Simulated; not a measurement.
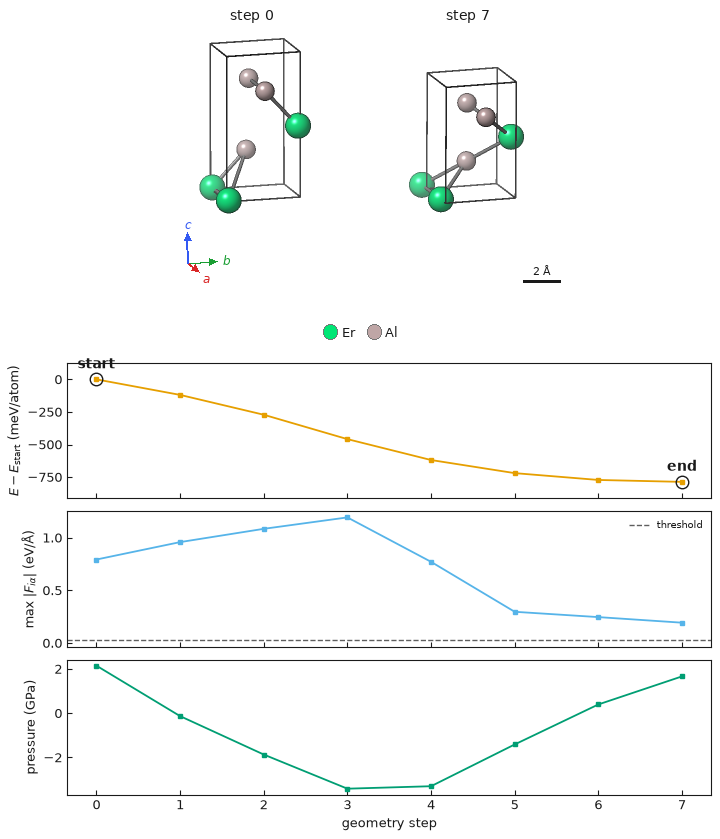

First and last geometry of a relaxation of a crystal of ErAl (a generated structure, set up in P1) (coarse preliminary run), with the history of the run. Style: ball-and-stick. Shown: the cell of the calculation, slightly off an axis.

These are results of DFT PBE, scalar-relativistic, plane waves, PAW; 4f electrons in the core of a trivalent norm-conserving potential, not measurements.

Input
```yaml
crystal:
  lattice:
    - [0.0107044432, 0.012949693, -2.9348826615]
    - [0.0377823545, -4.2380501258, 0.0183830892]
    - [-8.2034558388, 0.0755647091, 0.0303915676]
  atoms:
    - { symbol: Er, position: [-0.0044908383, 0.025652548, 1.0082237542] }
    - { symbol: Er, position: [-0.0541537124, -0.018195753, 0.4864314149] }
    - { symbol: Al, position: [0.0028220429, 0.5203603946, 0.7449398164] }
    - { symbol: Al, position: [0.0558225078, 0.4721828104, 0.2604050145] }
basis:
  ecutwfc: 770
kpoints:
  mp_grid: { grid: [8, 6, 4] }
hamiltonian:
  xc: pbe
  pseudopotentials:
    kind: paw
    paw: { Er: "pseudopotentials/pbe/nc/lanthanide_3plus/Er.nc.paw" }
scf:
  occupations: { method: gaussian, width: 0.2 }
  lower_state_search: "off"
output:
  forces: true
  stress: true
  eigenvalues: true
relax:
  adjacent_minimum: "off"
  f_tol: 0.025
  max_steps: 60
  cell: { stress_tol: 0.25 }
```

Launched with:
```bash
dft run input.yaml --threads 1 --pin off --max-ram 2560MiB --backend cpu --events-out ev --progress --plain --runs-dir out
```

**Did the run converge, and what did it change?**

The run was cut off at its time limit before the relaxation converged, so the last structure is only a point on the way. The largest moves relative to the cell, 0.84 Å, are those of Er1 and Al3. Er1 goes roughly along −a. By element the largest moves are Er 0.84 Å, Al 0.83 Å. The volume changes by −13.5 %, with a 2.935 → 3.344 Å (+13.9 %), b 4.238 → 4.029 Å (−4.9 %), c 8.204 → 6.553 Å (−20.1 %), α 91.0° → 90.0°, β 90.4° → 89.8°, γ 90.5° → 90.0°. Among the contacts that change: Er1–Al3 4.211 → 3.089 Å, Er1–Al4 4.188 → 3.077 Å, Er1–Al3 (another image) 4.168 → 3.102 Å, Er1–Er2 4.283 → 3.313 Å. New near contacts form, among them: Er1–Al3 (4.17 → 3.10 Å), Er1–Al3 (4.21 → 3.09 Å), Er1–Al4 (4.19 → 3.08 Å), Er1–Er2 (3.93 → 3.24 Å). Bond angles that change, for instance: Er1–Al3–Er2 176.1° → 114.4°, Al3–Er1–Al4 175.3° → 113.8°, Er1–Al3–Er2 175.8° → 114.6°. The space group stays P1 (No. 1). Over 7 geometry steps the energy falls by 787 meV per atom. Largest force component: 0.79 eV/Å at the start, 0.19 eV/Å at the end. The pressure goes from 2.15 to 1.66 GPa.

| step | E − E(0), meV/atom | largest force component, eV/Å | pressure, GPa | volume, Å³/atom |
| --- | --- | --- | --- | --- |
| 0 | 0.00 | 0.7931 | 2.15 | 25.506 |
| 1 | -119.13 | 0.9585 | -0.13 | 26.003 |
| 2 | -271.46 | 1.0846 | -1.87 | 25.998 |
| 3 | -458.68 | 1.1931 | -3.41 | 25.670 |
| 4 | -619.05 | 0.7714 | -3.30 | 24.685 |
| 5 | -719.68 | 0.2968 | -1.41 | 23.422 |
| 6 | -772.14 | 0.2463 | 0.40 | 22.552 |
| 7 | -786.92 | 0.1933 | 1.66 | 22.069 |

Time and hardware: the PBE cell relaxation behind this (4 atoms in its input) was stopped at its time limit after 9.7 min of wall time on one thread of Intel Xeon at 2.5 GHz (Skylake/Cascade Lake), with a peak memory of 0.68 GiB. The host was shared, so the time is rough. The program was a development build.
